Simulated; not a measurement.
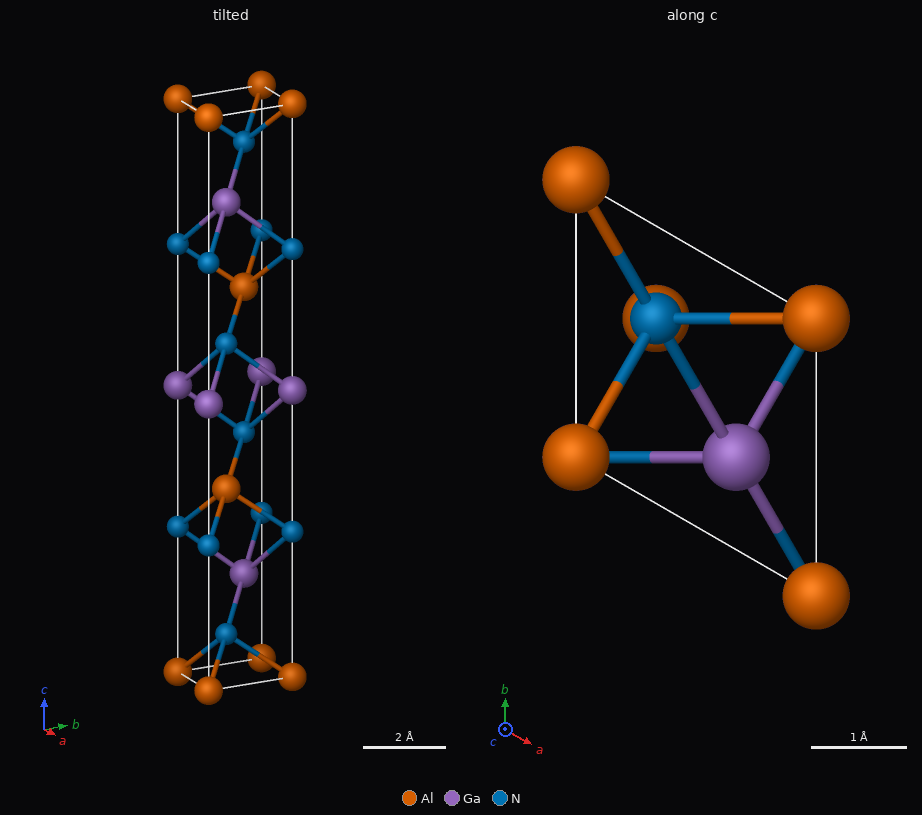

Crystal structure, ball-and-stick style, seen slightly off an axis and along the c axis. The frame is the conventional unit cell; atoms at its boundary are shown with their periodic copies.

AlGaN$_{2}$, space group R-3m (No. 166), a = 2.92 Å, b = 2.92 Å, c = 14.31 Å, α = 90.00°, β = 90.00°, γ = 120.00°.

Level of theory: G0W0 on HSE06, plane waves, PAW. Settings were a basis cut at 420 eV, k-points about 0.42 Å⁻¹ apart, no spin polarisation.

Question: Is it conducting or gapped at this level?

Answer: An insulator with a GW gap of 4.28 eV on the k-mesh; by the Kohn–Sham levels that the GW step starts from, with a gap of 3.83 eV, indirect; the smallest direct gap is 4.33 eV.

The initial geometry was a structure type filled with these elements by a generator (whether the compound takes this form wasn't checked). Earlier steps of the study may have refined or changed the cell and positions. It went into a calculation with the program.

Cost: the run behind this (4 atoms in its input) took 6.3 min of wall time on 2 threads of Arm Neoverse V1, with a peak memory of 1.5 GiB. Command: `dft run input.yaml --threads 2 --pin off --max-ram 3686MiB --backend cpu --events-out ev --progress --plain --runs-dir out`. The host was shared, and the program was a development build.
